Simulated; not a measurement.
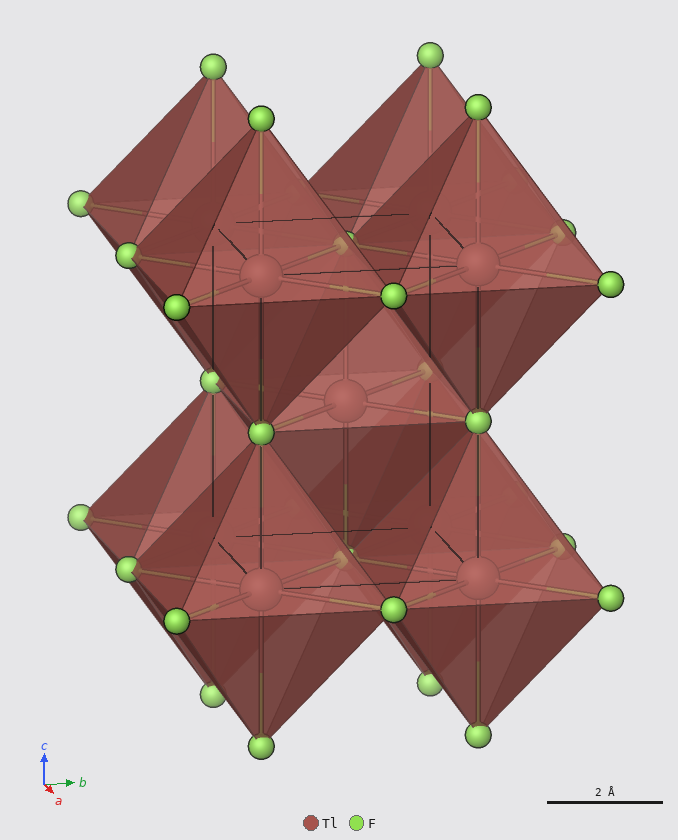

A polyhedral picture of a crystal structure, seen slightly off an axis. The parallelepiped is the conventional unit cell. A few atoms beyond the faces are included.

TlF, space group I4/mmm (No. 139), a = 3.875 Å, b = 3.875 Å, c = 5.635 Å, α = 90.00°, β = 90.00°, γ = 90.00°. The cell started as a structure type filled with these elements by a generator (whether the compound takes this form wasn't checked). The cell was then strained or its atoms displaced on purpose. It was run through an electronic-structure code as a DFT input.

This one geometry was computed with an electronic-structure code (DFT, plane waves, PAW) at three levels of theory: PBE, r2SCAN and HSE06. It was relaxed with r2SCAN and then strained.

Question: Which level gives the highest pressure at this volume, and what does that say about its equilibrium volume?

Answer: Highest: PBE (3.2 GPa), which points to the largest equilibrium volume. Lowest, with the smallest volume: r2SCAN (0.8 GPa). Levels within 0.5 GPa of each other can't be told apart.

Question: How does the band gap change with the level of theory?

Answer: PBE: a gap of 1.97 eV, direct; r2SCAN: a gap of 2.31 eV, direct; HSE06: a gap of 2.90 eV, direct.

Question: Collect the results in a table.

Answer:
| level | cutoff (eV) | k-mesh of the run's cell | gap (eV) | pressure (GPa) |
| --- | --- | --- | --- | --- |
| PBE | 420 | 8×8×8 | 1.97 | 3.2 |
| r2SCAN | 500 | 8×8×8 | 2.31 | 0.8 |
| HSE06 | 420 | 6×6×6 | 2.90 | 2.6 |

Gaps are taken on the k-mesh or band path of each run.

Wall time of the runs with 2 atoms in the input: PBE single point, 0.65 s; r2SCAN single point, 1.5 s; HSE06 single point, 22 s. They ran on 4 threads (processor not recorded). Each time covers all that its run computed. The program was a development build.
